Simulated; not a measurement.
## Band-structure calculation, with input and output: TaO2

System: TaO2 (slab, 3 atoms in the cell).
Method: DFT, PBE, PAW with the program's default frozen-core files, scalar-relativistic, no spin polarisation.

It belongs to a series of runs on one base structure; here: PAW files. Figures and captions count atoms from 1; the log counts them from 0 in places.

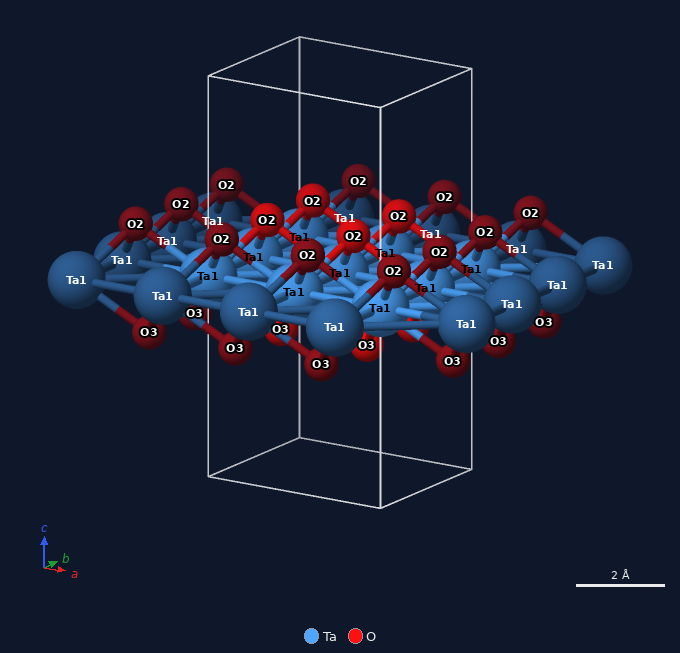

The structure (ball-and-stick view of the 2 × 2 repeat of the cell, with the vacuum cut short, seen slightly off an axis; neighbours outside the cell are drawn fainter; atoms are numbered from 1 in the order of the input). An atom can appear more than once, as a periodic image.

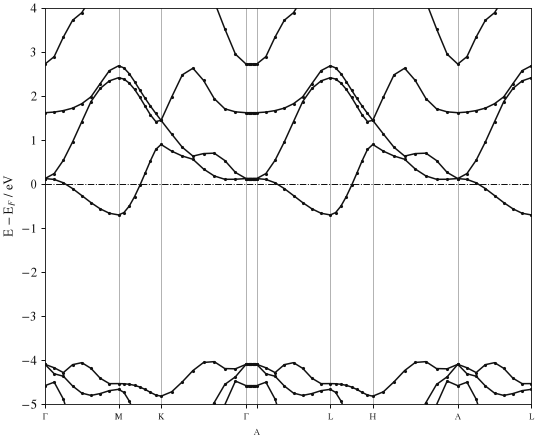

Band structure along Γ–M–K–Γ–A–L–H–A–L, with energies from the Fermi level. Bands cross the Fermi level: a metal at this level of theory.

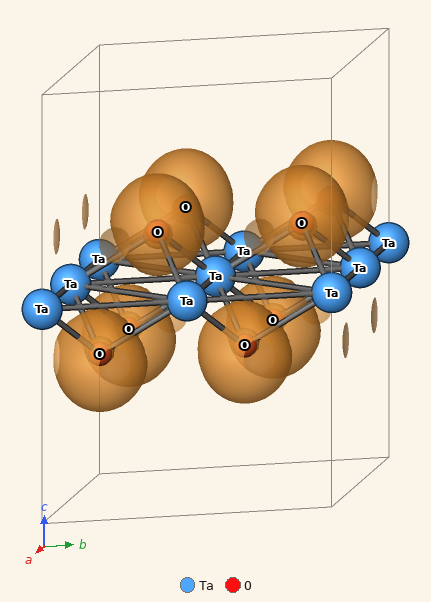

Isosurface of the ELF at 0.6 (orange), seen slightly off an axis. Core shells and regions of very low density are left out. Sticks mark near contacts. Values along some short contacts: Ta–O (2.08 Å): the ELF peaks at about 0.80 in the valence shell of O, 0.6 Å from its nucleus, and drops to about 0.20 between the two atoms (no shared pair; the contact is polar). Ta–Ta (3.04 Å): the ELF is about 0.15 at the midpoint (no localised pair between them). The plotted fields are those of the smooth pseudo-waves, so they aren't physical inside the PAW spheres.

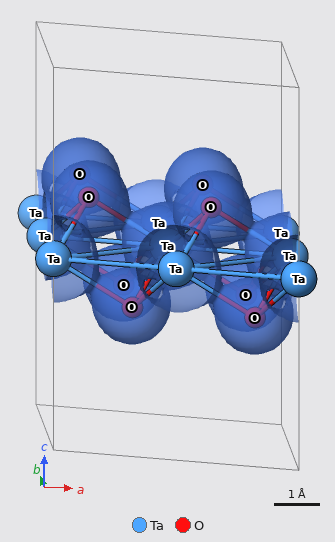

Isosurface of the valence charge density (pseudo) at 0.6 e/Å³ (blue), seen at an oblique angle. Sticks mark near contacts. At this value the density is joined into sheets; it holds about 80 % of the electrons treated as valence (semicore included). It is pinched off along the Ta–Ta (3.04 Å) contacts. On the grid the lowest density along these lines, outside the cores, is 0.69 e/Å³ (Ta–O, 2.08 Å) and 0.25 e/Å³ (Ta–Ta, 3.04 Å).

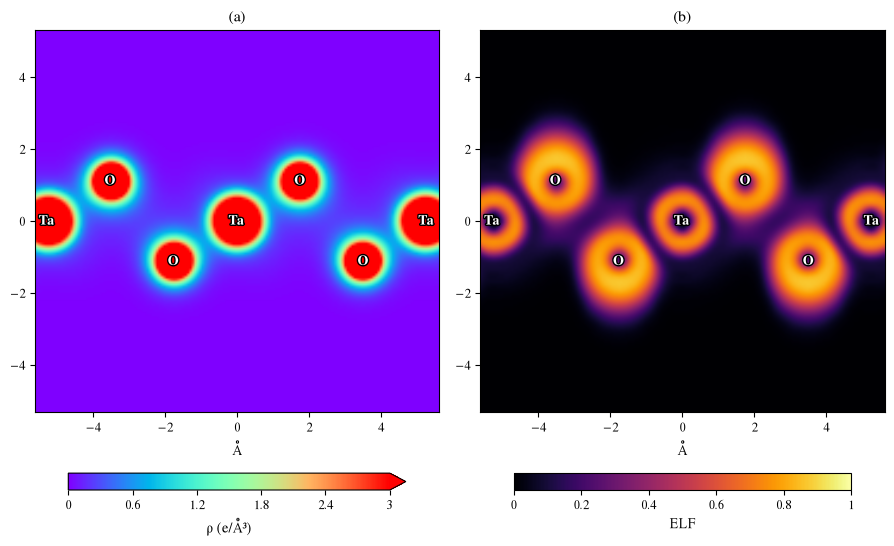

(a) valence electron density; (b) ELF on the (110) plane of the calculation cell, a cut from vacuum to vacuum. Ta–O (2.08 Å): ρ at the midpoint is about 0.7 e/Å³; the ELF peaks at about 0.80 in the valence shell of O, 0.6 Å from its nucleus, and drops to about 0.20 between the two atoms; a polar contact without a shared pair, in a metal. The density dies away to nearly zero in the vacuum. The strong features right at Ta lie inside the PAW spheres (semicore, d or f shells) and say nothing about bonding.

The input that produced these results follows, with the program's output.

Input:
```yaml
crystal:
  lattice:
    - [3.0448526397, 0.0, 0.0]
    - [-1.5224263199, 2.6369197368, 0.0]
    - [0.0, 0.0, 18.2372]
  atoms:
    - { symbol: Ta, position: [0.0, 0.0, 0.5] }
    - { symbol: O, position: [0.3333333333, 0.6666666667, 0.5613368589] }
    - { symbol: O, position: [0.6666666667, 0.3333333333, 0.4386631411] }
kpoints:
  mp_grid: { grid: [12, 12, 1] }
  band_path:
    path:
      - [0.0, 0.0, 0.0]
      - [0.5, 0.0, 0.0]
      - [0.3333333333, 0.3333333333, 0.0]
      - [0.0, 0.0, 0.0]
      - [0.0, 0.0, 0.5]
      - [0.5, 0.0, 0.5]
      - [0.3333333333, 0.3333333333, 0.5]
      - [0.0, 0.0, 0.5]
      - [0.5, 0.0, 0.5]
    npoints: 8
scf:
  occupations: { method: fermi_dirac, width: 0.03 }
hamiltonian:
  xc: pbe
  pseudopotentials: { kind: paw }
output:
  forces: true
  stress: true
  eigenvalues: true
  populations: true
  write_density: true
  write_potential: true
  elf: true
  volumetric_format: npy
efield:
  axis: 3
  amplitude: 0
  dipole_correction: true
```

Command:
```bash
dft run input.yaml --threads 1 --pin off --max-ram 3584MiB --backend cpu --events-out ev --progress --plain --runs-dir out
```

Log:
```
Engine: dft, x86_64-unknown-linux-gnu
Pseudopotentials: kind: paw
Pseudopotential: Ta, paw, valence charge 13, recommended cutoff 420 eV (normal), Ta.paw
Pseudopotential: O, paw, valence charge 6, recommended cutoff 420 eV (normal), O.paw
Functional definition: PBE
  parameter kappa = 0.804
  parameter beta = 0.06672455060314922
  exchange = pbe_x(kappa = kappa, mu = beta*pi^2/3)
  correlation = pbe_c(beta = beta)
Crystal: 3 atoms, lattice volume = 146.427 Å³
Basis set: ecut = 420 eV, 2845 PW (Γ), exchange–correlation on 48×48×250 points (8 copies of the dense FFT grid, shifted against one another)
Bands: 17, of which v1, the nominal top of the filled ones, is band 13 counted from 1 (12 counted from 0)
Symmetry: 6 space group operations
k-points: 19 of 144 (time reversal used)
Non-local potential: Ta, projectors of the file, l = 0: 3, l = 1: 2, l = 2: 2, l = 3: 1
Non-local potential: O, projectors of the file, l = 0: 2, l = 1: 2, l = 2: 1
PAW form: soft (Blöchl's): semilocal exchange-correlation on the pseudo side does not see the compensation charge
PAW one-centre angular grid: Ta, 590 points (default); XC on 64 Gauss nodes
PAW one-centre angular grid: O, 110 points (default); XC on 64 Gauss nodes
Initial density: superposition of atomic densities (neutral atoms: chi_scale 0, normalization atom), corrected by the library's trained network
Initial wavefunctions: pseudopotential atomic-orbital guess
Functional: x = pbe(κ = 0.804, μ = 0.2195149727645171), c = pbe(β = 0.06672455060314922)
SCF iter   1: F=—  HF=-11069.084528 eV  |F-HF|=—  |Δ(HF+E_count)|=         —  Δρ=3.73e-3  dr2=1.47e-2  ethr=1.77e-3  p=0.000 e·Å  D=8.10e-15 V/Å  ΔV_dip=-0.00 eV  dr2_dipole=1.69e-9  V_vac-E_F(+/−)=5.18/5.18 eV  ⟨swp⟩=8.3  Hψ=2064  notcnv=0
efield: sawtooth ramp at fractional position 0.9500 (placed from the atoms, in the widest stretch of the axis that holds none; the zero of the levels goes with the place), width 0.1000; the density the first Hamiltonian is built on has a dipole p = 0.000 e·Å; the dipole correction subtracts the counter field D = 8.10e-15 V/Å, which shifts the + side's vacuum level by -0.00 eV against the − side's; the planar-averaged density in the ramp window peaks in size at 9.1e-6 e/Å³
preconditioner: auto → LDOS  [insulator: Δε(μ)=0.072 eV  Ē_g=12.001 eV  σ=0.030 eV  W_gap=0.53  n_scr=10 (ndim 8)  ℏωp=12.7 eV  f_vac=0.726  D(μ)=2.85/eV (n_scr^D=10)  ε∞_Penn≈2.1  β→1.0]
SCF iter   2: F=—  HF=-11069.084197 eV  |F-HF|=—  |Δ(HF+E_count)|=   3.31e-4  Δρ=1.57e-3  dr2=1.99e-3  ethr=5.87e-5  p=-0.000 e·Å  D=-4.67e-6 V/Å  ΔV_dip=0.00 eV  dr2_dipole=2.63e-10  V_vac-E_F(+/−)=5.08/5.08 eV  ⟨swp⟩=3.6  Hψ=854  notcnv=0  defer=1
SCF iter   3: F=—  HF=-11069.083836 eV  |F-HF|=—  |Δ(HF+E_count)|=   3.61e-4  Δρ=4.75e-4  dr2=3.60e-4  ethr=7.98e-6  p=0.000 e·Å  D=3.05e-6 V/Å  ΔV_dip=-0.00 eV  dr2_dipole=2.85e-10  V_vac-E_F(+/−)=5.05/5.05 eV  ⟨swp⟩=2.1  Hψ=566  notcnv=0  defer=1
SCF iter   4: F=—  HF=-11069.083837 eV  |F-HF|=—  |Δ(HF+E_count)|=   6.76e-7  Δρ=1.74e-4  dr2=6.06e-5  ethr=1.44e-6  p=0.000 e·Å  D=1.85e-6 V/Å  ΔV_dip=-0.00 eV  dr2_dipole=2.62e-11  V_vac-E_F(+/−)=5.05/5.05 eV  ⟨swp⟩=2.3  Hψ=476  notcnv=0  defer=1
SCF iter   5: F=—  HF=-11069.083776 eV  |F-HF|=—  |Δ(HF+E_count)|=   6.11e-5  Δρ=4.09e-5  dr2=2.99e-6  ethr=2.42e-7  p=0.000 e·Å  D=3.90e-7 V/Å  ΔV_dip=-0.00 eV  dr2_dipole=2.07e-12  V_vac-E_F(+/−)=5.04/5.04 eV  ⟨swp⟩=2.6  Hψ=469  notcnv=0  defer=1
SCF iter   6: F=-11069.083777 eV  HF=-11069.083777 eV  |F-HF|=3.01e-7  |Δ(HF+E_count)|=   6.82e-7  Δρ=8.20e-6  dr2=9.19e-8  ethr=4.00e-10  p=0.000 e·Å  D=1.86e-7 V/Å  ΔV_dip=-0.00 eV  dr2_dipole=1.58e-13  V_vac-E_F(+/−)=5.04/5.04 eV  ⟨swp⟩=12.4  Hψ=3215  notcnv=0
SCF 1 converged in 6 iterations: F = -11069.083777 eV  dr2 = 9.19e-8
  greatest PAW one-centre occupation: 0.999 electrons in one spin orbital (limit 2), on the Ta atom at site 0 (counted from 0), in its partial waves of l = 0
NSCF: frozen V_eff on 65 k-points
efield: sawtooth ramp at fractional position 0.9500 (kept from the solve that this one continues, or follows in the run), width 0.1000; the density the first Hamiltonian is built on has a dipole p = 0.000 e·Å; the dipole correction subtracts the counter field D = 1.86e-7 V/Å, which shifts the + side's vacuum level by -0.00 eV against the − side's; the planar-averaged density in the ramp window peaks in size at 2.8e-6 e/Å³
WARN: The output density's exchange-correlation potential varies sharply where the density is thin. Do not read a vacuum level from v_tot or v_xc, or from such a field of the output density. On a cell that repeats whose density bears no net charge and no dipole along the vacuum's axis use v_es (v_loc + v_h of the components); under efield.dipole_correction with no amplitude use v_es + v_field, which holds any external_charges[].barrier, or the levels of the report's work_function block, which leave it out; under a non-zero efield.amplitude the vacuum is tilted and has no level; on a cell that repeats and bears such a dipole with no correction it is tilted too, and efield.dipole_correction with no amplitude gives each side of its ramp a level where efield: is served; in a cell that repeats whose density bears a net charge (total_charge, or a fill off its count) it is curved and has none; of a slab under crystal.periodic whose density bears no net charge use v_es, which has a level on each side, short of where the two are joined; of another it falls or rises all the way out and has none; of a slab beside external_charges read slab_vacuum_level instead, which it has where they leave it neutral. The grid or the basis barely resolves most such structure, and the values can differ between equally converged runs; as a rule a tighter scf.convergence.dr2_threshold does not remove it. Where the density itself ripples (under the LDA too) a higher basis.ecutwfc lessens it. The files hold the spikes' plane waves up to the density's cutoff. Files: v_tot_of_output_density and the like, and their columns of v_z.tsv (output.write_potential); v_xc_of_output_density and the like, and their columns of v_comp_z.tsv (output.write_potential_components). Measured: with its Gaussian average of σ = 0.25 Å subtracted twice, the exchange-correlation potential is over 0.1 eV at 46 of the grid points where the equally averaged density (valence and model cores) is under 1e-3 e/Å³, and 0.156 eV at the most among them, at an averaged density of 4.2e-7 e/Å³. The input density's (outcome.potential() and, of a run that writes arrays, v_tot and v_xc) is over 0.1 eV, so measured, at 2674 points of its own thin density, 0.266 eV at the most. See output.write_potential in the manual, Limitations
SCF converged after 6 iterations
Free energy (F): -11069.083777 eV
Harris-Foulkes:  -11069.083777 eV  (|F-HF|=3.01e-7)
Internal energy: -11069.075375 eV  (E = F + TS)
E sigma→0 (E₀):  -11069.079576 eV
Entropy (-TS):   -0.008401 eV (-2.800 meV/atom)
Fermi energy:    -0.531360 eV
Dipole field:    D = 0.000001 V/Å  (p = 0.000001 e·Å, saw-weighted, corrected)
Work function:   Φ+ = 5.0386 eV   Φ− = 5.0388 eV
Levels:          The Fermi level and band energies are counted from a zero that moves with the ramp; work functions are not
--- Per-component energies (eV) ---
  E_band       = -525.616114
  E_kinetic    = 714.752018
  E_local      = -15902.774021  (includes V_loc(G=0)·N_el)
  E_nonlocal   = 109.717435
  E_hartree    = 7563.971590
  E_xc         = -365.361103
  E_vxc        = -391.402330  (∫ρ·V_xc dr)
  E_paw        = -8712.351460  (= ΣΔE_a)
  E_vpaw       = -183.841555  (= ΣTr[D̂ρ^β])
  E_aug_tail   = 0.005094  (compensation charges beyond the density's cutoff)
  E_efield     = 0.000000  (sawtooth field / dipole correction)
  E_vefield    = 0.000000  (∫n·V_field dr)
  E_ewald      = 5522.965072
  E_smearing   = -0.008401  (= −TS)
  E_closure    = 0.000000  (closes the sum)
  Σ components = -11069.083777   (vs F -11069.083777, Δ=0.00e0)
--- Forces (eV/Å), atoms counted from 1 ---
  atom   1  Ta    -0.00000000    -0.00000000    -0.00000144
  atom   2  O     -0.00000000    -0.00000000    -0.00074307
  atom   3  O      0.00000000     0.00000000     0.00074896
  max |Σ_I F_I| component: 4.45e-6 eV/Å
--- Stress (GPa, compression-positive) ---
       -0.007810      -0.000000      -0.000000
       -0.000000      -0.007810      -0.000000
       -0.000000      -0.000000      -0.002084
  P = ⅓ Tr σ = -0.0059 GPa (-0.059 kbar)
--- Band table (eV; the first three rows and the last of 19) ---
  k-point 0: bands = ["-70.5023", "-37.0628", "-36.7601", "-36.7601", "-21.7151", "-19.9709", "-8.4294", "-7.8245", "-7.8245", "-5.1129", "-4.6290", "-4.6290", "-0.4102", "-0.4102", "1.0852", "2.1899", "4.0646"]
  k-point 1: bands = ["-70.4989", "-37.0501", "-36.8212", "-36.7721", "-21.6054", "-20.0346", "-8.3057", "-7.8780", "-7.7392", "-5.0447", "-4.9317", "-4.7620", "-0.4481", "-0.2130", "1.1095", "2.4848", "3.8641"]
  k-point 2: bands = ["-70.4896", "-37.0183", "-36.9816", "-36.8049", "-21.3149", "-20.1974", "-8.0966", "-7.8269", "-7.5236", "-5.8710", "-5.0493", "-4.6860", "-0.5896", "0.2756", "1.1666", "3.1006", "3.7498"]
  k-point 18: bands = ["-70.4448", "-37.3450", "-37.3450", "-36.8439", "-20.4259", "-20.4259", "-7.6706", "-7.6705", "-7.3663", "-5.9707", "-5.9707", "-5.3515", "0.3637", "0.9108", "0.9108", "5.1222", "5.1222"]
--- Löwdin populations: 3 sites ---
  site symbol       q [e]
     0     Ta     11.5922
     1      O      6.6317
     2      O      6.6317
  spilling = 0.005772 (of n_electrons = 25.000000)
```

File rho_z.tsv:
```
# z_ang	rho[e/angstrom^3]
# format = dft-planar-average/11
# lattice	3.044852640	0.000000000	0.000000000
# lattice	-1.522426320	2.636919737	0.000000000
# lattice	0.000000000	0.000000000	18.237200000
# sites	3
# site	73	0.000000000	0.000000000	9.118600000
# site	8	-0.000000000	1.757946491	10.237212563
# site	8	1.522426320	0.878973246	7.999987437
0.000000	-2.814230e-6
0.145898	2.836742e-6
0.291795	-2.701660e-6
0.437693	2.722289e-6
0.583590	-2.580176e-6
0.729488	2.484666e-6
0.875386	-2.245793e-6
1.021283	2.167110e-6
1.167181	-1.910740e-6
1.313078	1.719495e-6
1.458976	-1.390310e-6
1.604874	1.228657e-6
1.750771	-8.897213e-7
1.896669	6.274918e-7
2.042566	-2.359303e-7
2.188464	3.990993e-8
2.334362	3.598320e-7
2.480259	-6.300002e-7
2.626157	1.061579e-6
2.772054	-1.211504e-6
2.917952	1.686015e-6
3.063850	-1.830920e-6
3.209747	2.371515e-6
3.355645	-2.229864e-6
3.501542	3.049150e-6
3.647440	-2.523288e-6
3.793338	3.855036e-6
3.939235	-2.174927e-6
4.085133	5.251883e-6
4.231030	-8.568287e-7
4.376928	7.889123e-6
4.522826	3.559140e-6
4.668723	1.534853e-5
4.814621	1.533798e-5
4.960518	3.383488e-5
5.106416	4.822052e-5
5.252314	8.852576e-5
5.398211	1.387785e-4
5.544109	2.361592e-4
5.690006	3.947937e-4
5.835904	6.706456e-4
5.981802	1.126711e-3
6.127699	1.905418e-3
6.273597	3.269872e-3
6.419494	5.614057e-3
6.565392	9.683181e-3
6.711290	1.681492e-2
6.857187	2.957018e-2
7.003085	5.209608e-2
7.148982	9.224118e-2
7.294880	1.629000e-1
7.440778	2.849045e-1
7.586675	4.750037e-1
7.732573	6.982525e-1
7.878470	8.748781e-1
8.024368	9.506236e-1
8.170266	9.295010e-1
8.316163	8.727204e-1
8.462061	8.651721e-1
8.607958	9.455066e-1
8.753856	1.064881e0
8.899754	1.149879e0
9.045651	1.182638e0
9.191549	1.182638e0
9.337446	1.149879e0
9.483344	1.064881e0
9.629242	9.455068e-1
9.775139	8.651723e-1
9.921037	8.727206e-1
10.066934	9.295012e-1
10.212832	9.506237e-1
10.358730	8.748781e-1
10.504627	6.982523e-1
10.650525	4.750036e-1
10.796422	2.849044e-1
10.942320	1.628999e-1
11.088218	9.224116e-2
11.234115	5.209609e-2
11.380013	2.957017e-2
11.525910	1.681492e-2
11.671808	9.683174e-3
11.817706	5.614060e-3
11.963603	3.269870e-3
12.109501	1.905419e-3
12.255398	1.126708e-3
12.401296	6.706492e-4
12.547194	3.947929e-4
12.693091	2.361603e-4
12.838989	1.387771e-4
12.984886	8.852834e-5
13.130784	4.822048e-5
13.276682	3.383528e-5
13.422579	1.533720e-5
13.568477	1.534979e-5
13.714374	3.559575e-6
13.860272	7.888683e-6
14.006170	-8.571304e-7
14.152067	5.252134e-6
14.297965	-2.174053e-6
14.443862	3.853996e-6
14.589760	-2.523125e-6
14.735658	3.048727e-6
14.881555	-2.228559e-6
15.027453	2.370163e-6
15.173350	-1.830370e-6
15.319248	1.685228e-6
15.465146	-1.209926e-6
15.611043	1.060112e-6
15.756941	-6.292967e-7
15.902838	3.588825e-7
16.048736	4.155180e-8
16.194634	-2.373170e-7
16.340531	6.281524e-7
16.486429	-8.906219e-7
16.632326	1.230178e-6
16.778224	-1.391435e-6
16.924122	1.719937e-6
17.070019	-1.911437e-6
17.215917	2.168332e-6
17.361814	-2.246530e-6
17.507712	2.484743e-6
17.653610	-2.580564e-6
17.799507	2.723093e-6
17.945405	-2.701921e-6
18.091302	2.836383e-6
```

Key numbers:

- outcome: converged
- electrons treated: 25
- free energy: −11069.0838 eV
- Fermi energy: −0.531 eV
- electronic character: metal
- largest force (length of the vector): 0.001 eV/Å
- hardware: 1 thread of Intel Xeon @ 2.90GHz (Ice Lake), 192 GiB of memory available, shared host
- wall time: 11 s
- peak memory: 0.46 GiB

Remarks:

The program warns: the exchange-correlation potential is rough where the density is thin. Spin–orbit coupling is left out, which matters for Ta. The cell holds an odd number of electrons but the run has no spin polarisation.
